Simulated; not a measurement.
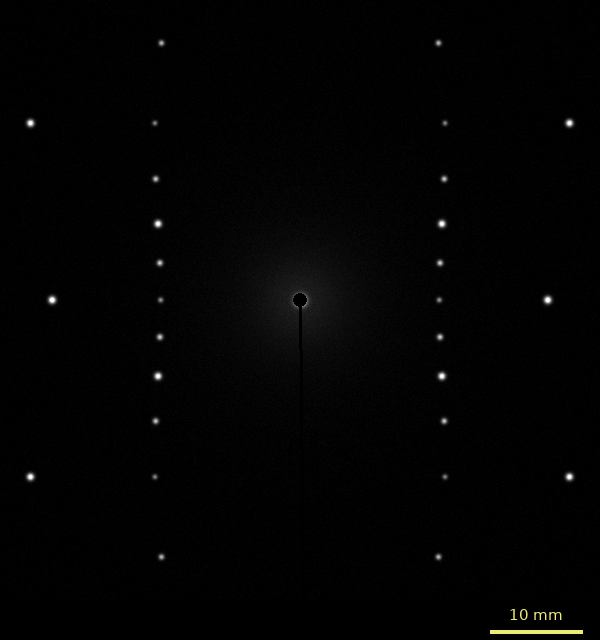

Simulated X-ray rotation photograph: Cu Kα radiation (λ = 1.5418 Å), cylindrical film of radius 28.65 mm unrolled, rotation axis vertical and normal to the beam, kinematic intensities without Lorentz or polarisation factors, the film spanning ±63° about the beam; spots down to d = 1.44 Å.

What lattice repeat along the rotation axis do the layer lines give?

The first layer line lies 4.1 mm from the equator, so tan ν = 0.142, sin ν = 0.140 and the period is λ/sin ν = 10.99 Å. Further lines follow at 8.4, 13.3, 19.4, 28.2 mm.

The crystal is Ce, space group P6_3/mmc (No. 194), a = 3.37 Å, c = 10.99 Å (hexagonal axes). Structure: the geometry relaxed at fixed volume with DFT r2SCAN, scalar-relativistic, plane waves, PAW; the starting structure was generated, so it need not be a known form of this composition.

About which axis was it rotated?

About [001], whose length in the conventional cell is 10.986 Å.

Timing: the r2SCAN fixed-volume relaxation behind this (4 atoms in its input) took 3.6 min of wall time on 4 threads (processor not recorded). The program was a development build.
